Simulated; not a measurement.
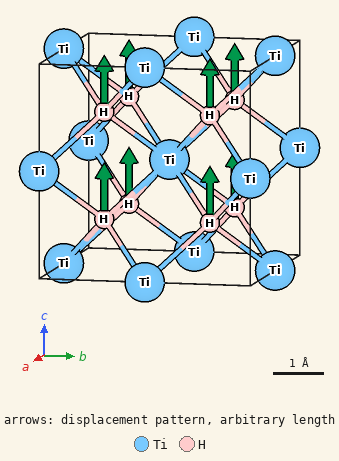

The lowest optical mode of crystalline TiH$_{2}$ (a generated structure), space group Fm-3m (No. 225), at the zone centre. The green arrows give the relative displacements of the atoms. The picture is a ball-and-stick view of the conventional cell (4 times the calculation's cell), seen slightly off an axis. Lengths and directions refer to the drawn axes.

All numbers below come from an electronic-structure code, DFT PBE, scalar-relativistic, plane waves, PAW.

The input:
```yaml
crystal:
  lattice:
    - [-1.5652016044, 1.5652016044, 2.2136883497]
    - [1.5652016044, -1.5652016044, 2.2136883497]
    - [1.5652016044, 1.5652016044, -2.2136883497]
  atoms:
    - { symbol: Ti, position: [0.5, 0.5, 0.0] }
    - { symbol: H, position: [0.75, 0.25, 0.5] }
    - { symbol: H, position: [0.25, 0.75, 0.5] }
basis:
  ecutwfc: 420
kpoints:
  mp_grid: { grid: [20, 20, 20] }
hamiltonian:
  xc: pbe
scf:
  occupations: { method: fermi_dirac, width: 0.15 }
output:
  eigenvalues: true
phonons:
  method: dfpt
  eigenvectors: true
```

Launched with:
```bash
dft run input.yaml --threads 1 --pin off --max-ram 2560MiB --backend cpu --events-out ev --progress --plain --runs-dir out
```

The frequencies depend somewhat on the k-mesh and the smearing.

Q: Is this crystal at a minimum with respect to the drawn distortion?

A: Yes: this softest mode has a real frequency, and so have all others here. That speaks for this wave vector alone: the rest of the zone isn't judged here. This is the T₁u mode (triply degenerate; one member of the set is drawn) at 1101 cm⁻¹, the lowest optical level, infrared-active by symmetry. The Ti atoms hardly move; the H sublattice moves as a whole against them, along c; the kinetic energy is shared as H 96 %, Ti 4 %. In this calculation the crystal has no gap, so free carriers would screen its infrared response.

Run time: the PBE phonon run behind this took 2.2 min (wall time) on one thread of Arm Neoverse V2, with a peak memory of 1.2 GiB. The host was shared with other jobs. The program was a development build.
